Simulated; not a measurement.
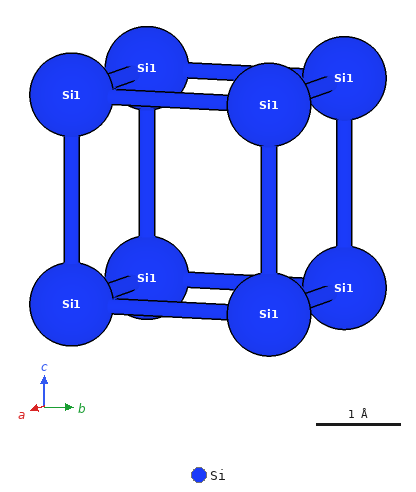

Fig. 1: The structure as given in the input (ball-and-stick view of the cell of the calculation, seen slightly off an axis; atoms are numbered from 1 in the order of the input). An atom can appear more than once, as a periodic image.

Si: geometry relaxation

System: Si (Pm-3m, 1 atom in the cell).
Method: DFT PBE, scalar-relativistic, plane waves, PAW, no spin polarisation.

The structure was made by a generator, so it may or may not be a known phase. Figures and captions count atoms from 1; the log counts them from 0 in places.

### The program's output
```
Engine: dft, x86_64-unknown-linux-gnu
Pseudopotentials: kind: paw
Pseudopotential: Si, paw, valence charge 4, recommended cutoff 420 eV (normal), Si.paw
Functional definition: PBE
  parameter kappa = 0.804
  parameter beta = 0.06672455060314922
  exchange = pbe_x(kappa = kappa, mu = beta*pi^2/3)
  correlation = pbe_c(beta = beta)
Crystal: 1 atoms, lattice volume = 16.174 Å³
Basis set: ecut = 420 eV, 305 PW (Γ), exchange–correlation on 36×36×36 points (8 copies of the dense FFT grid, shifted against one another)
Bands: 6, of which v1, the nominal top of the filled ones, is band 2 counted from 1 (1 counted from 0)
Symmetry: 48 space group operations
Space group: Pm-3m (ITA 221), of the structure as read, at distance tolerance 2.5e-5 Å
k-points: 364 of 10648
Non-local potential: Si, projectors of the file, l = 0: 2, l = 1: 2, l = 2: 2
PAW form: soft (Blöchl's): semilocal exchange-correlation on the pseudo side does not see the compensation charge
PAW one-centre angular grid: Si, 110 points (default); XC on 64 Gauss nodes
Initial density: superposition of atomic densities (neutral atoms: chi_scale 0, normalization atom), corrected by the library's trained network
Initial wavefunctions: pseudopotential atomic-orbital guess
Functional: x = pbe(κ = 0.804, μ = 0.2195149727645171), c = pbe(β = 0.06672455060314922)
SCF iter   1: F=—  HF=-635.460821 eV  |F-HF|=—  |Δ(HF+E_count)|=         —  Δρ=1.43e-3  dr2=1.70e-4  ethr=1.77e-3  ⟨swp⟩=5.2  Hψ=20584  notcnv=0
preconditioner: auto → none  [metal: Δε(μ)=0.006 eV  Ē_g=13.448 eV  σ=0.100 eV  W_gap=0.03  n_scr=0 (ndim 8)  ℏωp=18.5 eV  f_vac=0.000  D(μ)=0.44/eV (n_scr^D=0)]
SCF iter   2: F=—  HF=-635.460963 eV  |F-HF|=—  |Δ(HF+E_count)|=   1.42e-4  Δρ=7.79e-4  dr2=6.17e-5  ethr=4.26e-6  ⟨swp⟩=1.8  Hψ=5453  notcnv=0
SCF iter   3: F=—  HF=-635.460996 eV  |F-HF|=—  |Δ(HF+E_count)|=   3.30e-5  Δρ=1.40e-4  dr2=4.26e-6  ethr=1.54e-6  ⟨swp⟩=2.3  Hψ=2844  notcnv=0
SCF iter   4: F=—  HF=-635.460995 eV  |F-HF|=—  |Δ(HF+E_count)|=   1.25e-6  Δρ=4.84e-5  dr2=4.93e-7  ethr=1.06e-7  ⟨swp⟩=1.0  Hψ=2165  notcnv=0
iter 5 did not close the SCF: its close was put off for the readings that it lacked (scf_convergence_deferred on its scf_iter line)
SCF iter   5: F=-635.460995 eV  HF=-635.460995 eV  |F-HF|=7.81e-10  |Δ(HF+E_count)|=   1.59e-7  Δρ=3.54e-6  dr2=2.72e-9  ethr=1.23e-8  ⟨swp⟩=2.0  Hψ=2887  notcnv=0
SCF iter   6: F=-635.460995 eV  HF=-635.460995 eV  |F-HF|=6.15e-11  |Δ(HF+E_count)|=  4.61e-10  Δρ=1.05e-6  dr2=2.45e-10  ethr=6.79e-11  ⟨swp⟩=4.2  Hψ=8672  notcnv=0
SCF 1 converged in 6 iterations: F = -635.460995 eV  dr2 = 2.45e-10
  greatest PAW one-centre occupation: 0.660 electrons in one spin orbital (limit 2), on the Si atom at site 0 (counted from 0), in its partial waves of l = 0
relax step   1: F+E_penalty+E_count = -635.46099504 eV  Δ(F+E_penalty+E_count) = +0.000e0 eV  max|allowed force component| = 0.000e0 eV/Å  Δτ_max = 0.0000 Å  P = +0.408 GPa  Ω = 16.174 Å³  (6 SCF iters, dr2 threshold 1.00e-7 eV, accepted)
Crystal: 1 atoms, lattice volume = 16.225 Å³
Initial density: handed on by an earlier stage of this run
Initial wavefunctions: those handed on with the density
iter 1 solved again at ethr=2.72e-8 eV; its pass at ethr=3.10e-3 eV (dr2=1.09e-6 eV) is discarded
SCF iter   1: F=—  HF=-635.461094 eV  |F-HF|=—  |Δ(HF+E_count)|=         —  Δρ=8.85e-5  dr2=1.06e-6  ethr=2.72e-8  ⟨swp⟩=2.1  Hψ=21311  notcnv=0
preconditioner: auto → none  [metal: Δε(μ)=0.013 eV  Ē_g=13.421 eV  σ=0.100 eV  W_gap=0.07  n_scr=0 (ndim 8)  ℏωp=18.4 eV  f_vac=0.000  D(μ)=0.45/eV (n_scr^D=0)]
SCF iter   2: F=—  HF=-635.461068 eV  |F-HF|=—  |Δ(HF+E_count)|=   2.61e-5  Δρ=4.60e-5  dr2=2.71e-7  ethr=2.65e-8  ⟨swp⟩=1.3  Hψ=2387  notcnv=0
SCF iter   3: F=-635.461068 eV  HF=-635.461068 eV  |F-HF|=2.63e-10  |Δ(HF+E_count)|=   3.85e-8  Δρ=1.80e-6  dr2=1.82e-10  ethr=2.50e-9  ⟨swp⟩=8.3  Hψ=11838  notcnv=0
SCF 2 converged in 3 iterations: F = -635.461068 eV  dr2 = 1.82e-10
relax step   2: F+E_penalty+E_count = -635.46106757 eV  Δ(F+E_penalty+E_count) = -7.253e-5 eV  max|allowed force component| = 0.000e0 eV/Å  Δτ_max = 0.0000 Å  P = +0.088 GPa  Ω = 16.225 Å³  energy of the carried Pulay correction = -5.921e-6 eV  (3 SCF iters, dr2 threshold 1.00e-7 eV, accepted)
Crystal: 1 atoms, lattice volume = 16.239 Å³
iter 1 solved again at ethr=1.90e-9 eV; its pass at ethr=3.10e-3 eV (dr2=7.58e-8 eV) is discarded
SCF iter   1: F=—  HF=-635.461096 eV  |F-HF|=—  |Δ(HF+E_count)|=         —  Δρ=2.32e-5  dr2=7.35e-8  ethr=1.90e-9  ⟨swp⟩=2.1  Hψ=21279  notcnv=0
preconditioner: auto → none  [metal: Δε(μ)=0.015 eV  Ē_g=13.415 eV  σ=0.100 eV  W_gap=0.08  n_scr=0 (ndim 8)  ℏωp=18.4 eV  f_vac=0.000  D(μ)=0.45/eV (n_scr^D=0)]
SCF iter   2: F=—  HF=-635.461070 eV  |F-HF|=—  |Δ(HF+E_count)|=   2.60e-5  Δρ=1.32e-5  dr2=2.18e-8  ethr=1.84e-9  ⟨swp⟩=2.0  Hψ=2912  notcnv=0
SCF iter   3: F=-635.461070 eV  HF=-635.461070 eV  |F-HF|=9.31e-11  |Δ(HF+E_count)|=   1.06e-9  Δρ=1.43e-6  dr2=1.11e-10  ethr=4.84e-10  ⟨swp⟩=6.1  Hψ=7033  notcnv=0
SCF 3 converged in 3 iterations: F = -635.461070 eV  dr2 = 1.11e-10
relax step   3: F+E_penalty+E_count = -635.46106982 eV  Δ(F+E_penalty+E_count) = -2.247e-6 eV  max|allowed force component| = 0.000e0 eV/Å  Δτ_max = 0.0000 Å  P = +0.001 GPa  Ω = 16.239 Å³  energy of the carried Pulay correction = -7.553e-6 eV  (3 SCF iters, dr2 threshold 1.94e-8 eV, accepted)
Initial wavefunctions: pseudopotential atomic-orbital guess (no wavefunctions were taken with the density)
iter 1 solved again at ethr=1.18e-7 eV; its pass at ethr=3.10e-3 eV (dr2=4.74e-6 eV) is discarded
SCF iter   1: F=—  HF=-635.461104 eV  |F-HF|=—  |Δ(HF+E_count)|=         —  Δρ=4.27e-6  dr2=8.78e-10  ethr=1.18e-7  ⟨swp⟩=3.0  Hψ=26972  notcnv=0
eigensolver tolerance schedule: the retry pair's looser diagonalisation over-reported the residual by 5390.56 of it (diagonalisation noise at 0.26 of the residual, at the tolerance the schedule requests for it); recorded, not acted on — ethr = c·dr2/N_el stays at c = 1.0e-1
SCF iter   2: F=—  HF=-635.461078 eV  |F-HF|=—  |Δ(HF+E_count)|=   2.56e-5  Δρ=1.36e-6  dr2=4.26e-11  ethr=2.20e-11  ⟨swp⟩=3.1  Hψ=3592  notcnv=0
SCF iter   3: F=—  HF=-635.461078 eV  |F-HF|=—  |Δ(HF+E_count)|=  2.17e-10  Δρ=8.00e-7  dr2=1.46e-11  ethr=1.00e-12  ⟨swp⟩=5.7  Hψ=9381  notcnv=0
SCF iter   4: F=-635.461078 eV  HF=-635.461078 eV  |F-HF|=2.27e-13  |Δ(HF+E_count)|=  1.16e-10  Δρ=1.49e-8  dr2=1.22e-14  ethr=1.00e-12  ⟨swp⟩=5.0  Hψ=6153  notcnv=0
SCF 4 converged in 4 iterations: F = -635.461078 eV  dr2 = 1.22e-14
relax step   4: F+E_penalty+E_count = -635.46107802 eV  Δ(F+E_penalty+E_count) = -8.201e-6 eV  max|allowed force component| = 0.000e0 eV/Å  Δτ_max = 0.0000 Å  P = +0.002 GPa  Ω = 16.239 Å³  stress off target by 1.52e-3 GPa  SCF on the basis re-selected at this cell (its energy is not comparable with the rows above)  (4 SCF iters)
```

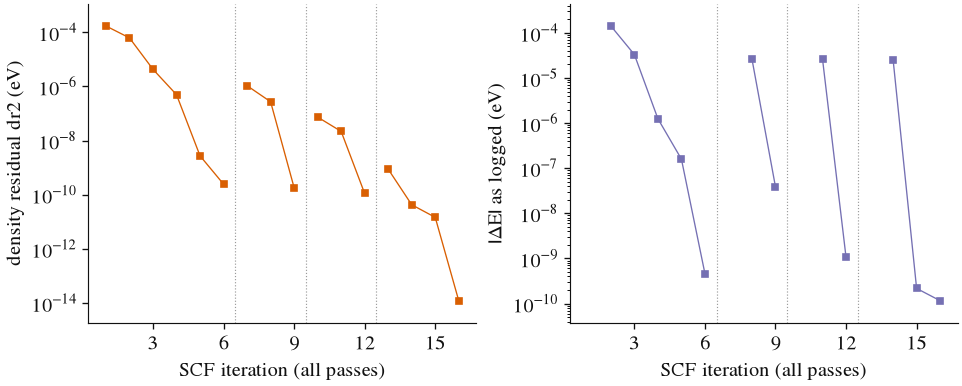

Fig. 2: Convergence of the self-consistent field: density residual dr2 and size of the energy change against the SCF iteration. The dotted lines part the SCF passes of the relaxation: geometry steps, rejected trials and re-solves on a re-selected basis. The passes take 6, 3, 3 and 4 iterations.

```
basis re-selected at this cell: Δ(F+E_penalty+E_count) = -8.201e-6 eV, ΔP = +0.001 GPa vs the last step (what re-selecting the basis moved, of the pressure what is left beyond the Pulay correction that the steps carried, after the strain that the cell walked since its last selection, with what the two solves' SCF thresholds leave and, on support functions, any second-order correction that the steps lacked; it is no measure of the basis error at this ecutwfc). This SCF's stress stands 1.52e-3 GPa from its target on what of the cell is left free (relax.cell.stress_tol is 5.00e-2 GPa) and its largest allowed force component is 0.00e0 eV/Å (relax.f_tol is 1.00e-2 eV/Å): within both
SCF converged after 4 iterations
Free energy (F): -635.461078 eV
Harris-Foulkes:  -635.461078 eV  (|F-HF|=2.27e-13)
Internal energy: -635.458847 eV  (E = F + TS)
E sigma→0 (E₀):  -635.459963 eV
Entropy (-TS):   -0.002231 eV (-2.231 meV/atom)
Fermi energy:    8.772853 eV
--- Per-component energies (eV) ---
  E_band       = 14.038161
  E_kinetic    = 40.264242
  E_local      = -6.249184  (includes V_loc(G=0)·N_el)
  E_nonlocal   = 25.656515
  E_hartree    = 1.806565
  E_xc         = -55.472326
  E_vxc        = -47.127719  (∫ρ·V_xc dr)
  E_paw        = -512.394290  (= ΣΔE_a)
  E_vpaw       = -2.118830  (= ΣTr[D̂ρ^β])
  E_aug_tail   = 0.000007  (compensation charges beyond the density's cutoff)
  E_ewald      = -129.070376
  E_smearing   = -0.002231  (= −TS)
  E_closure    = 0.000000  (closes the sum)
  Σ components = -635.461078   (vs F -635.461078, Δ=0.00e0)
--- Forces (eV/Å), atoms counted from 1 ---
  atom   1  Si     0.00000000     0.00000000     0.00000000
  max |Σ_I F_I| component: 1.93e-34 eV/Å
--- Stress (GPa, compression-positive) ---
        0.001516       0.000000       0.000000
        0.000000       0.001516      -0.000000
        0.000000      -0.000000       0.001516
  P = ⅓ Tr σ = 0.0015 GPa (0.015 kbar)
--- Band table (eV; the first three rows and the last of 364) ---
  k-point 0: bands = ["-4.4397", "16.1707", "16.1707", "16.3943", "16.3943", "16.3943"]
  k-point 1: bands = ["-4.3939", "14.7262", "16.2077", "16.4322", "16.4322", "17.7689"]
  k-point 2: bands = ["-4.2567", "13.1592", "16.3176", "16.5457", "16.5457", "19.1096"]
  k-point 363: bands = ["9.2746", "9.2746", "9.2746", "12.2395", "13.8659", "13.8659"]
--- Relaxed structure (3 steps of the walk, 3 accepted, 1 SCFs on fresh bases) ---
  F+E_penalty+E_count = -635.46107802 eV   max|allowed force component| = 0.000e0 eV/Å   (the final SCF, on the basis selected at the relaxed cell)
  cell:  # Å, volume = 16.2390 Å³
    - [2.5323287413304683, -1.925929944387236e-34, 2.407412430484045e-35]
    - [-1.925929944387236e-34, 2.5323287413304683, 0.0]
    - [2.407412430484045e-35, 0.0, 2.5323287413304683]
  atoms:
    - { symbol: Si, position: [0.0, 0.0, 0.0] }
```

### Trajectory as extended XYZ (Å, eV, eV/Å), 4 frames, from step=1 to step=4
```
1
Lattice="2.5290 0.0000 0.0000 0.0000 2.5290 0.0000 0.0000 0.0000 2.5290" Properties=species:S:1:pos:R:3:forces:R:3 step=1 energy=-635.46100 pressure_GPa=0.41
Si    0.0000    0.0000    0.0000    0.0000   0.0000   0.0000
1
Lattice="2.5316 0.0000 0.0000 0.0000 2.5316 0.0000 0.0000 0.0000 2.5316" Properties=species:S:1:pos:R:3:forces:R:3 step=2 energy=-635.46107 pressure_GPa=0.09
Si    0.0000    0.0000    0.0000    0.0000   0.0000   0.0000
1
Lattice="2.5323 0.0000 0.0000 0.0000 2.5323 0.0000 0.0000 0.0000 2.5323" Properties=species:S:1:pos:R:3:forces:R:3 step=3 energy=-635.46107 pressure_GPa=0.00
Si    0.0000    0.0000    0.0000    0.0000   0.0000   0.0000
1
Lattice="2.5323 0.0000 0.0000 0.0000 2.5323 0.0000 0.0000 0.0000 2.5323" Properties=species:S:1:pos:R:3:forces:R:3 step=4 energy=-635.46108 pressure_GPa=0.00
Si    0.0000    0.0000    0.0000    0.0000   0.0000   0.0000
```

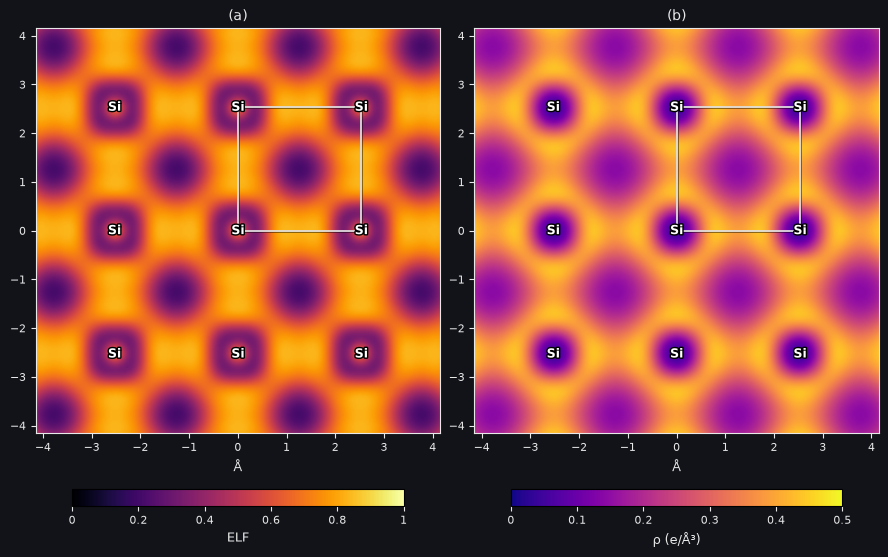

Fig. 3: (a) ELF; (b) valence electron density on the (010) plane of the conventional cell. Atoms in the plane: Si. Si–Si (2.53 Å): ρ at the midpoint is about 0.39 e/Å³, a local maximum along the line; the ELF peaks at about 0.85 between the atoms (a shared electron pair). Away from the nuclei the density in this plane falls to 0.14 e/Å³ at its lowest. The plotted fields are those of the smooth pseudo-waves, so they aren't physical inside the PAW spheres.

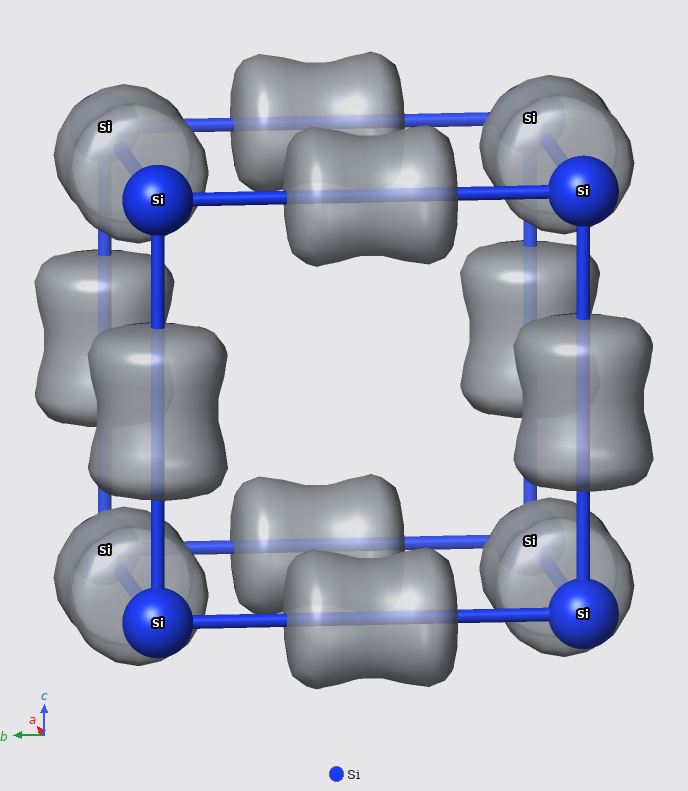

Fig. 4: Isosurface of the ELF at 0.75 (grey), seen at an oblique angle. Core shells and regions of very low density are left out. Sticks mark near contacts. The outline is the cell set on symmetry axes.

The run was set up as follows.

### The input
```yaml
crystal:
  lattice:
    - [2.5289556039, 0.0, 0.0]
    - [0.0, 2.5289556039, 0.0]
    - [0.0, 0.0, 2.5289556039]
  atoms:
    - { symbol: Si, position: [0.0, 0.0, 0.0] }
basis:
  ecutwfc: 420
kpoints:
  mp_grid: { grid: [22, 22, 22] }
hamiltonian:
  xc: pbe
scf:
  occupations: { method: gaussian, width: 0.1 }
output:
  forces: true
  stress: true
  eigenvalues: true
  write_density: true
  write_potential: true
  elf: true
  volumetric_format: npy
relax:
  adjacent_minimum: "off"
  f_tol: 0.01
  max_steps: 80
  cell: { stress_tol: 0.05 }
```

Launched with:
```bash
dft run input.yaml --threads 1 --pin off --max-ram 2560MiB --backend cpu --events-out ev --progress --plain --runs-dir out
```

### Results in brief

```tsv
quantity	value
outcome	converged
space group (tolerance 0.01 Å)	Pm-3m (221)
electrons treated	4
free energy	−635.4611 eV
Fermi energy	8.773 eV
gap on the k-point mesh	none (metallic)
pressure	0.00 GPa
final volume	16.24 Å³
largest force (length of the vector) at the end	under 0.001 eV/Å
final cell	a = 2.532 Å, b = 2.532 Å, c = 2.532 Å, α = 90.00°, β = 90.00°, γ = 90.00°
hardware	1 thread of Intel Xeon @ 2.50GHz (Skylake/Cascade Lake), 189 GiB of memory available, shared host
wall time	30 s
peak memory	0.36 GiB
```
